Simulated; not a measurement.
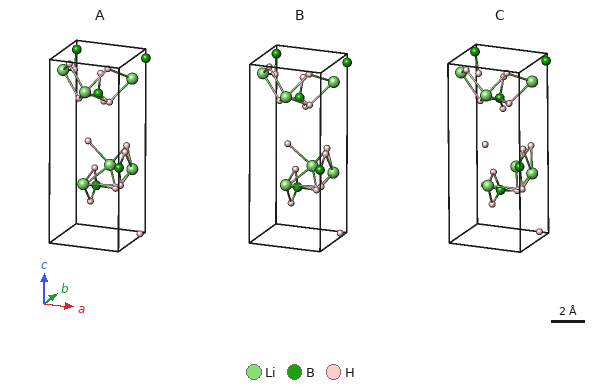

3 geometries from one relaxation of solid LiBH$_{4}$ (a generated structure, set up in P1) (coarse preliminary run), in shuffled order. Style: ball-and-stick. Shown: the cell of the calculation, slightly off an axis.

Method: DFT PBE, scalar-relativistic, plane waves, PAW. Settings: plane-wave cutoff 420 eV; k-point mesh 4 × 4 × 1; occupations gaussian; smearing width 0.1 eV; no spin polarisation; cell and atoms relaxed; force threshold 0.025 eV/Å; at most 60 steps.

Order the frames from highest to lowest energy.

C, B, A. They are steps 0, 2, 6, at +6.004 eV per cell of the calculation, +0.165 eV per cell of the calculation relative to the last. The atom that moves furthest relative to the cell is an H atom (0.43 Å along [3 −2 −1]). Largest moves by element: H 0.43 Å, B 0.28 Å, Li 0.27 Å. The drawn cell changes as follows: a 4.584 → 4.480 Å (−2.3 %), b 4.680 → 4.598 Å (−1.8 %), c 11.349 → 11.601 Å (+2.2 %), α 91.1° → 90.7°, β 91.8° → 90.8°, γ 88.5° → 90.0°; the volume changes by −1.8 %. Some distances before and after: H–Li 2.387 → 1.953 Å, H–Li 2.364 → 2.017 Å, H–Li 2.383 → 2.041 Å, B–H 0.894 → 1.228 Å. New near contacts form: H–Li (2.39 → 1.95 Å). Among the angles between lasting bonds that change: H–B–H 80.4° → 109.7°, H–B–H 82.7° → 109.7°, H–B–H 132.0° → 108.3°. The space group stays P1 (No. 1). Over 5 accepted moves (6 points after the start) the energy falls by 6.004 eV per cell of the calculation. Largest force component: 13 eV/Å at the start, 0.003 eV/Å at the end. The pressure goes from 1.58 to −0.02 GPa. The SCF was repeated once at an unchanged geometry on a basis and grid sized afresh for the cell, which shifted the energy by 2.5 meV per cell of the calculation at most. The run took 120 s on 1 thread of Arm Neoverse N1 (shared host), peak memory 0.42 GiB.
